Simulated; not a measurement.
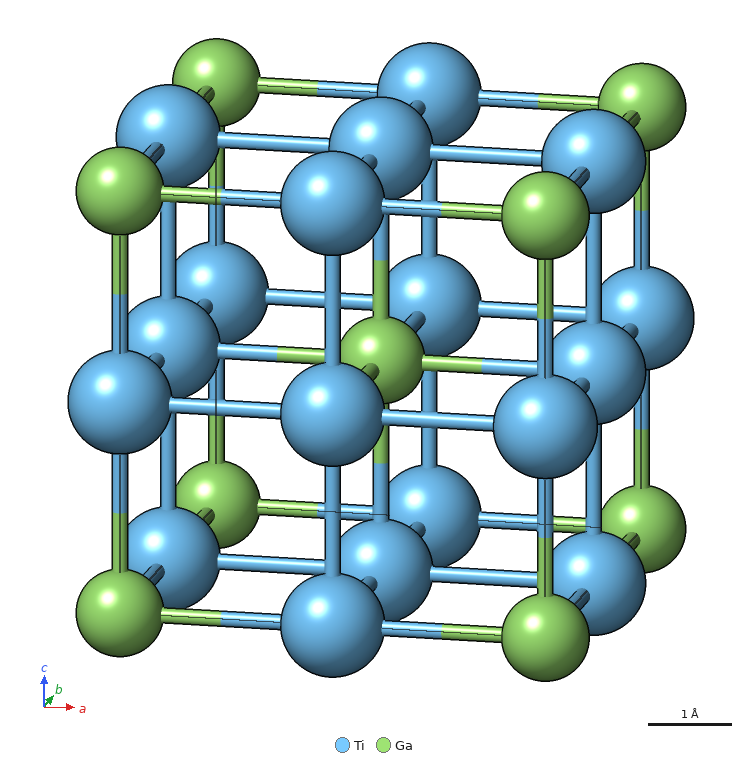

We look at a ball-and-stick model of the crystal slightly off an axis. One conventional unit cell is framed, with atoms on its boundary repeated. Cell: a = 5.26 Å, b = 5.26 Å, c = 5.26 Å, α = 90.00°, β = 90.00°, γ = 90.00°.

Starting structure: a random cell made by a generator, so it need not be a real form of the compound. Earlier steps of the study may have refined or changed the cell and positions. It was the input of a calculation with the program.

Question: Characterise what is shown.

Answer: Its composition is Ti3Ga. The lattice is body-centred cubic and the space group Im-3m (No. 229). The cell comprises 2 formula units: 6 Ti, 2 Ga. The coordination shell of Ti holds four Ti and two Ga in an octahedral arrangement (about 2.6 Å to Ti, 2.6 Å to Ga). Ga is coordinated by six Ti in an octahedral arrangement at about 2.6 Å. The bonds build a three-dimensional framework.

Level of theory and settings: unnamed code, DFT PBE, scalar-relativistic, plane waves, PAW, wavefunction cutoff 420 eV, k-points about 0.14 Å⁻¹ apart, Gaussian smearing of 0.1 eV, no spin polarisation.

Question: Does it come out as a metal, or with a gap?

Answer: A metal: bands cross the Fermi level.

Question: How charged are the atoms, by the Bader scheme?

Answer: Ti +0.42 e; Ga -1.26 e.

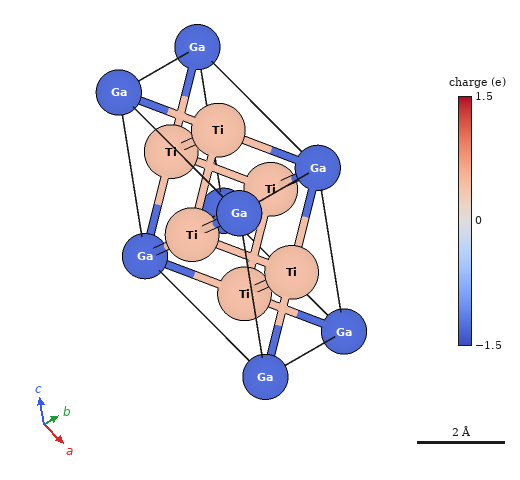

The atoms coloured by those charges. The run's cell of 4 atoms is drawn, so axes and origin can differ from the first picture.

Question: Does the calculation find this structure at rest?

Answer: Yes. All forces vanish to within 0.01 eV/Å. The pressure is 0.0 GPa, close to zero.

Time and hardware: the PBE single point behind this (4 atoms in its input) took 72 s on one thread of Intel Xeon Platinum 8259CL (Skylake/Cascade Lake), with a peak memory of 0.54 GiB. The command was `dft run input.yaml --threads 1 --pin off --max-ram 2560MiB --backend cpu --events-out ev --progress --plain --runs-dir out`. The host was shared, and the program was a development build.
